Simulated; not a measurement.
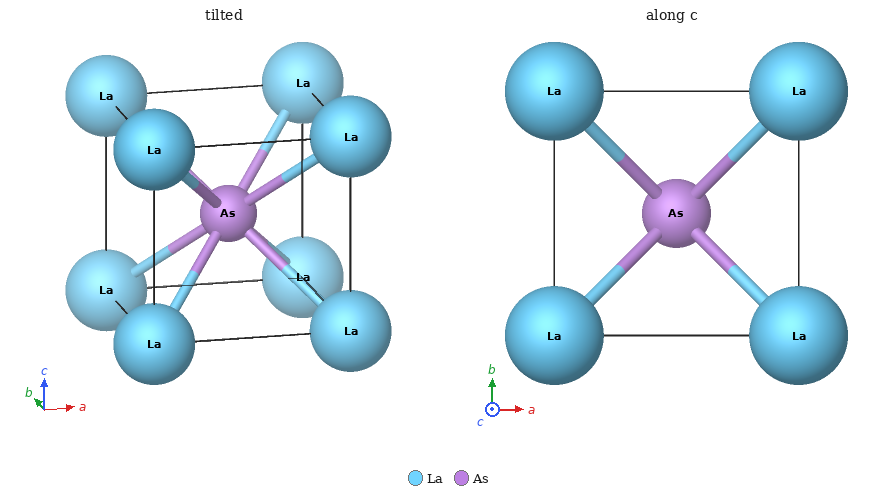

Ball-and-stick drawing of the structure, looking slightly off an axis and along the c axis. The lines enclose the conventional unit cell; boundary atoms appear with their images.

LaAs, caesium chloride (CsCl, B2) type, space group Pm-3m (No. 221), a = 3.745 Å, b = 3.745 Å, c = 3.745 Å, α = 90.00°, β = 90.00°, γ = 90.00°. Source of the structure: a structure type filled with these elements by a generator (whether the compound takes this form wasn't checked). Earlier steps of the study may have refined or changed the cell and positions. It was run through an electronic-structure code as a DFT input.

This one geometry was computed with an electronic-structure code (DFT, plane waves, PAW) at five levels of theory: PBEsol, PBE, PBE with spin-orbit coupling, LDA and r2SCAN.

### Which level gives the highest pressure at this volume, and what does that say about its equilibrium volume?

Highest: PBE (0.0 GPa), PBE with spin-orbit coupling (0.0 GPa) and r2SCAN (-0.1 GPa), which points to the largest equilibrium volume. Lowest, with the smallest volume: LDA (-4.9 GPa). Levels within 0.5 GPa of each other can't be told apart.

### How does the band gap change with the level of theory?

All levels give a metal.

### Collect the results in a table.

| level | cutoff (eV) | k-mesh of the run's cell | gap (eV) | pressure (GPa) |
| --- | --- | --- | --- | --- |
| PBEsol | 420 | 10×10×10 | metal | -3.2 |
| PBE | 420 | 10×10×10 | metal | 0.0 |
| PBE with spin-orbit coupling | 420 | 10×10×10 | metal | 0.0 |
| LDA | 420 | 10×10×10 | metal | -4.9 |
| r2SCAN | 500 | 10×10×10 | metal | -0.1 |

Gaps are taken on the k-mesh or band path of each run.

Wall time of the runs with 2 atoms in the input: PBE single point, 1.5 s; LDA single point, 1.9 s; PBEsol single point, 1.9 s; r2SCAN single point, 4.7 s; PBE single point with spin-orbit coupling, 14 s. They ran on 2 threads of Arm Neoverse V2. Launch command: `dft run input.yaml --threads 2 --pin off --max-ram 2662MiB --backend cpu --events-out ev --progress --plain --runs-dir out`. This isn't a like-for-like benchmark. The hosts were shared, so the times are rough. The program was a development build.
